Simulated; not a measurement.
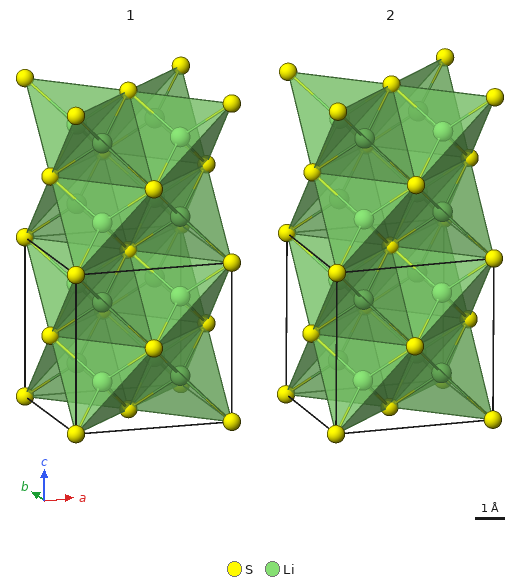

Two geometries of solid Li$_{2}$S (built on the antifluorite type) at its r2SCAN-relaxed geometry: one is the relaxed structure, the other was perturbed away from it. Style: polyhedral. Shown: the conventional cell (4 times the calculation's cell), repeated 1 × 1 × 2 with one cell outlined, slightly off an axis. Lengths and directions refer to the drawn axes.

All numbers below come from DFT, r2SCAN, plane waves, PAW. Set-up: plane-wave cutoff 500 eV; k-point mesh 8 × 8 × 8; occupations fixed; no spin polarisation.

### Which is the distorted one, and what does the distortion cost?

Structure 2 is the perturbed one. The cell is strained by +3.0 % along [1 1 1] and none across it (volume +3.0 %). The atoms were relaxed with r2SCAN under that strain, and this is a single point on that geometry. The energy rises by 3.6 meV per atom. Pressure: 0.0 GPa before, −1.1 GPa after. The principal stresses (compression positive) are −2.4 GPa along [1 1 1] and −0.5 GPa across it. The forces stay under 0.01 eV/Å. The band gap: 3.87 eV before, 3.85 eV after. Among the bonded contacts that change: Li–S 2.464 → 2.474 to 2.533 Å. The space group (tolerance 0.01 Å) goes from Fm-3m (No. 225) to R-3m (No. 166).

Timing: of two timed runs behind this (r2SCAN single point; inputs of 3 atoms), the shorter needed 0.92 s of wall time and the longer 1.9 s, on 4 threads of Arm Neoverse V2. Launch command: `dft run input.yaml --threads 4 --pin off --max-ram 4608MiB --backend cpu --events-out ev --progress --plain --runs-dir out`. The hosts were shared with other jobs. The program was a development build.
